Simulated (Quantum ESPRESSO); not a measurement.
# ZnS/Si(110) interfaces: a series in the in-plane cubic lattice constant, part 4 of 10

Wanted: a table for ZnS/Si(110) interfaces against the in-plane cubic lattice constant, and what can be fitted to it.

Quantum ESPRESSO 7.5; plane-wave DFT, PBE, GBRV ultrasoft pseudopotentials.

So far. Step 5 (Relaxing cell and ions, 5.41 Å):  The last row is no step: it is a fresh SCF in the final cell with a new plane-wave basis, +0 meV from the row before.

## (6) SCF with pw.x, 5.41 Å

Input file m0.bulk.in:

```
&control
  prefix = 'm0.bulk'
  outdir = './out'
  pseudo_dir = './pseudo'
  calculation = 'scf'
  tprnfor = .true.
/
&system
  ibrav = 0
  nat = 4
  ntyp = 1
  ecutwfc = 40
  ecutrho = 200
  occupations = 'smearing'
  smearing = 'fd'
  degauss = 0.002
  nbnd = 12
/
&electrons
  conv_thr = 1e-09
  mixing_beta = 0.4
  electron_maxstep = 120
/
ATOMIC_SPECIES
  Si  28.0850  si_pbe_v1.uspp.F.UPF
CELL_PARAMETERS angstrom
  5.41000000000000 0.00000000000000 0.00000000000000
  0.00000000000000 3.82544768600000 0.00000000000000
  0.00000000000000 0.00000000000000 3.90137899100000
ATOMIC_POSITIONS crystal
  Si  -0.001302321300 0.000000000000 0.000000000000
  Si  0.251302321100 0.500000000000 0.000000000000
  Si  0.498697679100 0.500000000000 0.500000000000
  Si  0.751302321100 0.000000000000 0.500000000000
K_POINTS automatic
  6 8 8 0 0 0
```

Run with:

```bash
$ OMP_NUM_THREADS=1 mpirun -n 4 pw.x -nk 4 -in m0.bulk.in > m0.bulk.out
```

What it wrote:

```text
[banner, memory and clock lines left out]
Program PWSCF v.7.5 starts
[citation notice left out]

[...]
Message from routine setup:
[...]
bravais-lattice index     =            0
     lattice parameter (alat)  =      10.2234  a.u.
     unit-cell volume          =     544.8717 (a.u.)^3
     number of atoms/cell      =            4
     number of atomic types    =            1
     number of electrons       =        16.00
     number of Kohn-Sham states=           12
     kinetic-energy cutoff     =      40.0000  Ry
     charge density cutoff     =     200.0000  Ry
     scf convergence threshold =      1.0E-09
     mixing beta               =       0.4000
     number of iterations used =            8  plain     mixing
     Exchange-correlation= SLA  PW   PBE  PBE
                           (   1   4   3   4   0   0   0)

[...]
PseudoPot. # 1 for Si read from file:
     ./pseudo/si_pbe_v1.uspp.F.UPF
     Pseudo is Ultrasoft + core correction, Zval =  4.0
     Generated by new atomic code, or converted to UPF format
     Using radial grid of  899 points,  6 beta functions with:
                l(1) =   0
                l(2) =   0
                l(3) =   1
                l(4) =   1
                l(5) =   2
                l(6) =   2
     Q(r) pseudized with  8 coefficients,  rinner =    0.900   0.900   0.900
                                                       0.900   0.900

     atomic species   valence    mass     pseudopotential
     Si                4.00    28.08500     Si( 1.00)

      4 Sym. Ops. (no inversion) found

[...]
number of k points=   100  Fermi-Dirac smearing, width (Ry)=  0.0020

     Number of k-points >= 100: set verbosity='high' to print them.

     Dense  grid:    25987 G-vectors     FFT dimensions: (  48,  36,  36)

     Smooth grid:    18617 G-vectors     FFT dimensions: (  45,  30,  30)

     Initial potential from superposition of free atoms

     starting charge      15.9973, renormalised to      16.0000
     Starting wfcs are   16 randomized atomic wfcs

     per-process dynamical memory:    31.6 Mb

     Self-consistent Calculation

     iteration #  1     ecut=    40.00 Ry     beta= 0.40
     Davidson diagonalization with overlap
     ethr =  1.00E-02,  avg # of iterations =  3.4

     Threshold (ethr) on eigenvalues was too large:
     Diagonalizing with lowered threshold

     Davidson diagonalization with overlap
     ethr =  6.48E-04,  avg # of iterations =  1.6

     total energy              =     -38.38878669 Ry
     estimated scf accuracy    <       0.11022724 Ry

     iteration #  2     ecut=    40.00 Ry     beta= 0.40
[...]
total energy              =     -38.38392964 Ry
     estimated scf accuracy    <       0.03171713 Ry

     iteration #  3     ecut=    40.00 Ry     beta= 0.40
[...]
total energy              =     -38.38565226 Ry
     estimated scf accuracy    <       0.00047143 Ry

     iteration #  4     ecut=    40.00 Ry     beta= 0.40
[...]
total energy              =     -38.38586530 Ry
     estimated scf accuracy    <       0.00000915 Ry

     iteration #  5     ecut=    40.00 Ry     beta= 0.40
[...]
total energy              =     -38.38587584 Ry
     estimated scf accuracy    <       0.00000036 Ry

     iteration #  6     ecut=    40.00 Ry     beta= 0.40
[...]
total energy              =     -38.38587597 Ry
     estimated scf accuracy    <       0.00000004 Ry

     iteration #  7     ecut=    40.00 Ry     beta= 0.40
[...]
total energy              =     -38.38587598 Ry
     estimated scf accuracy    <          7.9E-09 Ry

     iteration #  8     ecut=    40.00 Ry     beta= 0.40
[...]
End of self-consistent calculation

     Number of k-points >= 100: set verbosity='high' to print the bands.

     the Fermi energy is     6.3882 ev

!    total energy              =     -38.38587598 Ry
     estimated scf accuracy    <          5.4E-10 Ry
     smearing contrib. (-TS)   =      -0.00000011 Ry
     internal energy E=F+TS    =     -38.38587587 Ry

     The total energy is F=E-TS. E is the sum of the following terms:
     one-electron contribution =      10.09296401 Ry
     hartree contribution      =       2.24624139 Ry
     xc contribution           =     -17.22228331 Ry
     ewald contribution        =     -33.50279796 Ry

     convergence has been achieved in   8 iterations

     Forces acting on atoms (cartesian axes, Ry/au):

     atom    1 type  1   force =    -0.00006432    0.00000000    0.00000000
     atom    2 type  1   force =     0.00006431    0.00000000    0.00000000
     atom    3 type  1   force =    -0.00006428    0.00000000    0.00000000
     atom    4 type  1   force =     0.00006429    0.00000000    0.00000000

     Total force =     0.000129     Total SCF correction =     0.000004

[...]
```

Run time: 12 s. Hardware: 4 MPI ranks of Arm Neoverse V1, shared host; peak memory 0.33 GiB.

This step gave:

```
free energy                          : -522.2664 eV
Fermi energy                         : 6.388 eV
valence top, on the run's zero       : 6.173 eV
conduction bottom, on the run's zero : 6.614 eV
gap by band count                    : 0.4408 eV
```

## (7) Electrostatic potential, 5.41 Å

Input file m0.bulk.pot.in:

```
&inputpp
  prefix = 'm0.bulk'
  outdir = './out'
  filplot = 'm0.bulk.pot.dat'
  plot_num = 11
/
```

Run with:

```bash
$ OMP_NUM_THREADS=1 mpirun -n 4 pp.x -in m0.bulk.pot.in > m0.bulk.pot.out
```

What it wrote:

```text
[banner, memory and clock lines left out]
Program POST-PROC v.7.5 starts

          URL

     ./out/m0.bulk.save/

     IMPORTANT: XC functional enforced from input :
     Exchange-correlation= PBE
                           (   1   4   3   4   0   0   0)
     Any further DFT definition will be discarded
     Please, verify this is what you really want

     Calling punch_plot, plot_num =  11
     Writing data to file  m0.bulk.pot.dat
     Message from routine chdens:
     namelist plot not found or invalid, exiting
```

The job ended after 0.74 s (4 MPI ranks; peak memory 0.09 GiB; 2.6 s of CPU time).

Electrostatic potential energy of an electron; zero at the highest filled level of the SCF mesh. Potential energy, planar mean against z:

```csv
z (Å),"potential energy, planar mean (eV)"
0.00,-8.99
0.22,-8.00
0.43,-5.43
0.65,-2.51
0.87,-0.718
1.08,-0.718
1.30,-2.51
1.52,-5.43
1.73,-8.00
2.06,-8.73
2.28,-6.86
2.49,-3.91
2.71,-1.39
2.93,-0.509
3.14,-1.39
3.36,-3.91
3.58,-6.86
3.79,-8.73
```

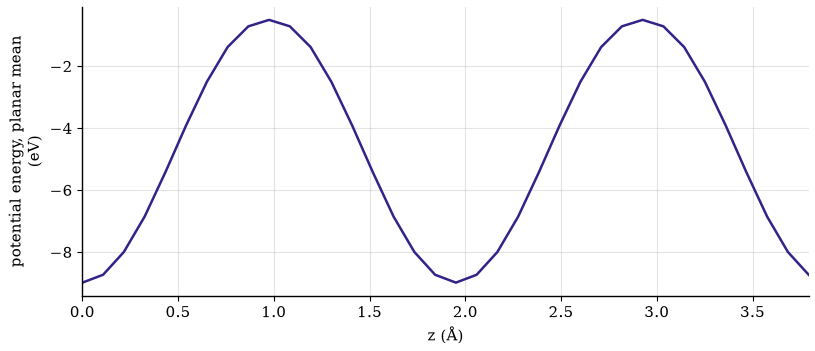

Potential energy, planar mean against z.

(Continued in part 5 of 10.)

[Logs are printed without paths, hosts, clocks, repeated set-up lines and the standing remarks that a program may print on its own settings, such as how far it seeks lower states.]

[Hosts, paths, dates, database ids (printed as entryN), source tags and the programs' standing remarks are cut or masked in the printed files.]

[Maps of the electrostatic potential energy from the unnamed code leave out the sawtooth potential of an applied field or a dipole correction, so their vacuum need not be flat; planar profiles and work functions include it.]
